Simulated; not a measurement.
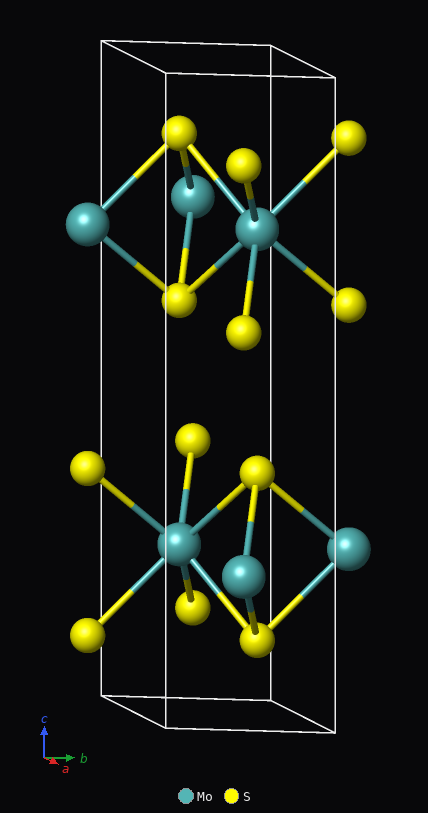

We look at a ball-and-stick model of the crystal slightly off an axis. Atoms at the boundary of the simulation cell (the box) are drawn once for each face, edge or corner they touch. Every bond is drawn to its end, so some atoms lie outside the box.

```xyz
6
Lattice="1.5862 2.7474 0.0000 -1.5862 2.7474 0.0000 0.0000 0.0000 12.3979" Properties=species:S:1:pos:R:3 pbc="T T T"
Mo    0.0000    1.8316    3.0995
Mo    0.0000    3.6631    9.2985
S     0.0000    1.8316    7.7177
S     0.0000    3.6631    1.5187
S     0.0000    1.8316   10.8792
S     0.0000    3.6631    4.6802
```

Method used: DFT, PAW plane waves, r2SCAN, spin-orbit. It ran with a 500 eV plane-wave basis, 9×9×2 k-mesh, cold smearing of 0.053 eV, spinor wavefunctions.

Q: How charged are the atoms, by the Bader scheme?

A: Mo +1.30 e; S -0.65 e.

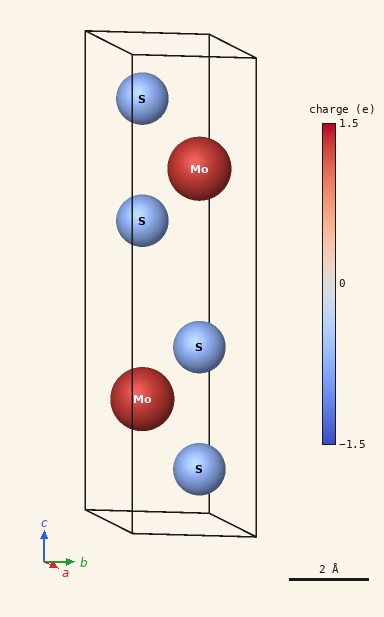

The atoms coloured by those charges.

The geometry is that of a generated cell, made by putting these elements into a known structure type (the compound may or may not exist in this form), without relaxation. It went into a calculation with the program.

Timing: the run behind this (6 atoms in its input) took 2.5 min of wall time on 2 threads (processor not recorded). The program was a development build.
